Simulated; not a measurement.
Input file:

```
crystal:
  lattice:
    - [3.7765894153, 0.0, 0.0]
    - [-1.8882947077, 3.2706223733, 0.0]
    - [0.0, 0.0, 4.7784319788]
  atoms:
    - { symbol: La, position: [0.0, 0.0, 0.8809433901] }
    - { symbol: Ni, position: [0.3333333333, 0.6666666667, 0.3326962502] }
    - { symbol: B, position: [0.6666666667, 0.3333333333, 0.3186515312] }
    - { symbol: "N", position: [0.6666666667, 0.3333333333, 0.6106098385] }
basis:
  ecutwfc: 420
kpoints:
  mp_grid: { grid: [12, 12, 8] }
hamiltonian:
  xc: pbe
scf:
  occupations: { method: gaussian, width: 0.1 }
output:
  forces: true
  stress: true
  eigenvalues: true
  write_density: true
  write_potential: true
  elf: true
  volumetric_format: npy
relax:
  adjacent_minimum: "off"
  f_tol: 0.01
  max_steps: 80
  cell: { stress_tol: 0.05 }
```

Command:

```sh
dft run input.yaml --threads 1 --pin off --max-ram 2560MiB --backend cpu --events-out ev --progress --plain --runs-dir out
```

Below, planes, directions and counts refer to the conventional cell (a = 3.74 Å, b = 3.74 Å, c = 4.81 Å, α = 90.00°, β = 90.00°, γ = 120.00°).

The fields are those of the relaxed geometry.

Space group P3m1; a cell that goes back to a database of computed crystals (as listed there, or changed since), not necessarily the ambient phase; a generated structure, not necessarily the stable one; computed without spin polarisation.

Computed with an electronic-structure code, DFT PBE, scalar-relativistic, plane waves, PAW.

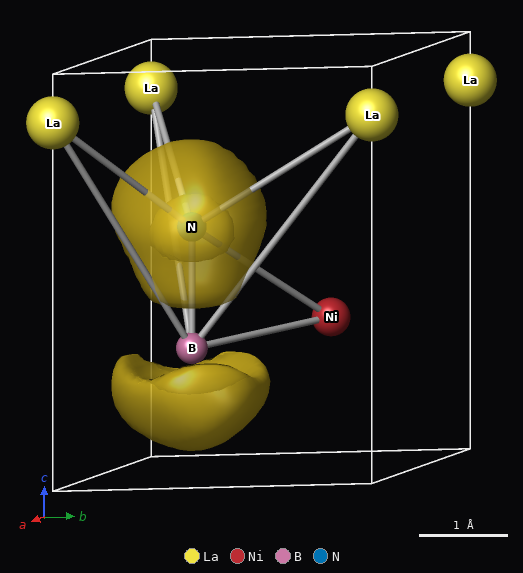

LaNiBN. Isosurface of the electron localisation function at 0.7 (yellow), seen slightly off an axis. Core shells and regions of very low density are left out. Sticks mark near contacts.

**Where are the electrons localised?**

The surface consists of one region on N in which the atom's valence shell and bonds are merged and one region wrapped around B (its valence shell), counted in one cell of 4 atoms. Any copies at cell faces, edges or corners count once.

Values along some short contacts:
B–N (1.40 Å): the ELF peaks at about 0.90 between the atoms. Ni–B (2.17 Å): the ELF peaks at about 0.60 in the valence shell of B, 0.8 Å from its nucleus, and is about 0.30 at the midpoint.

**Metal or insulator at this level of theory?**

It has no gap at the Fermi level in this calculation; for some compounds with open d or f shells that is a failure of the functional, or of the magnetic order tried, and not a property.

Time and hardware: the PBE cell relaxation behind this (4 atoms in its input) took 4.2 min of wall time on one thread of Arm Neoverse V1, with a peak memory of 0.51 GiB. The host was shared with other jobs. The program was a development build.
